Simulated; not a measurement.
ZnS

```
Zn S
1.0
     3.46545    0.00000    0.00000
     0.00000    3.46545    0.00000
     0.00000    0.00000   12.95618
Zn S
4 4
Cartesian
  1.7327 1.7327 4.2485
  0.0000 0.0000 10.7266
  0.0000 0.0000 2.2296
  1.7327 1.7327 8.7077
  1.7327 1.7327 1.8317
  0.0000 0.0000 8.3098
  0.0000 0.0000 4.6463
  1.7327 1.7327 11.1244
```

Space group I4/mmm; a cell that goes back to a database of computed crystals (as listed there, or changed since), not necessarily the ambient phase; started from the HgF-139 prototype, which need not be the ambient phase.

The calculation used an electronic-structure code, DFT, r2SCAN+rVV10, plane waves, PAW.

The density is the valence pseudo-density of a PAW calculation; it isn't the true density close to the nuclei.

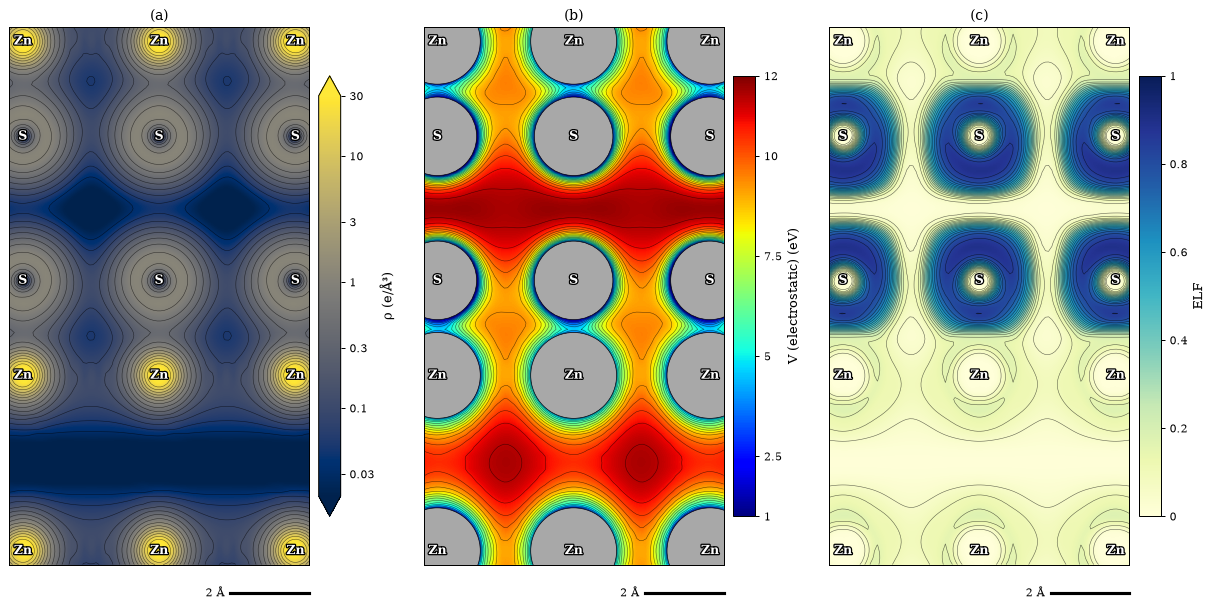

Figure 1. (a) valence pseudo-density; (b) electrostatic potential energy of an electron; (c) ELF on the (100) plane of the conventional cell. Grey discs cover the atomic cores in the potential map.

Interpret the plot.

The plane passes through Zn and S nuclei.
Zn–S (2.42 Å): the density is about 0.45 e/Å³ at the midpoint; the ELF peaks at about 0.85 in the valence shell of S, 0.8 Å from its nucleus, and is about 0.55 at the midpoint.
Between the atoms the lowest density in this plane is 0.009 e/Å³.
Outside the cores the potential energy rises away from the atoms and is highest about 2.0 Å from the nearest atoms; its zero is arbitrary.

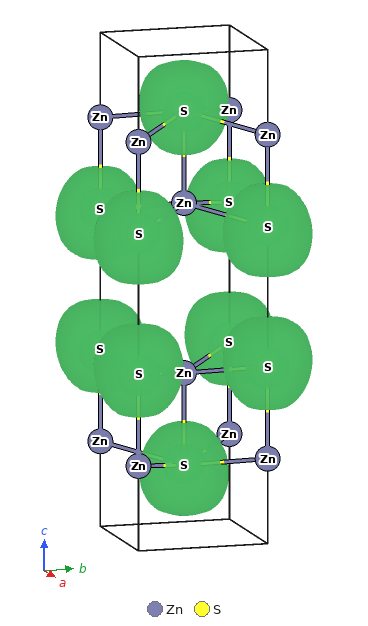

Figure 2. Isosurface of the electron localisation function at 0.7 (green), seen slightly off an axis. Core shells and regions of very low density are left out. Sticks mark near contacts.

Where are the electrons localised?

The ELF exceeds this value in four regions wrapped around S (the valence shell of each), counted in one cell of 8 atoms. Any copies at cell faces, edges or corners count once. Along the contacts the grid gives the following. Zn–S (2.48 Å): the ELF peaks at about 0.85 in the valence shell of S, 0.8 Å from its nucleus, and is about 0.50 at the midpoint.

Does the calculation make it a metal, or give it a gap?

It is gapped, with a Kohn–Sham gap of 0.44 eV on the k-point mesh (the band edges may lie off the mesh, which would make the gap smaller).

A run of the r2SCAN+rVV10 single point behind this (4 atoms in its input) needed 43 s of wall time on 2 threads of Arm Neoverse V1, with a peak memory of 0.9 GiB. The command was `dft run input.yaml --threads 2 --pin off --max-ram 2211MiB --backend cpu --events-out ev --progress --plain --runs-dir out`. The host was shared with other jobs. The program was a development build.
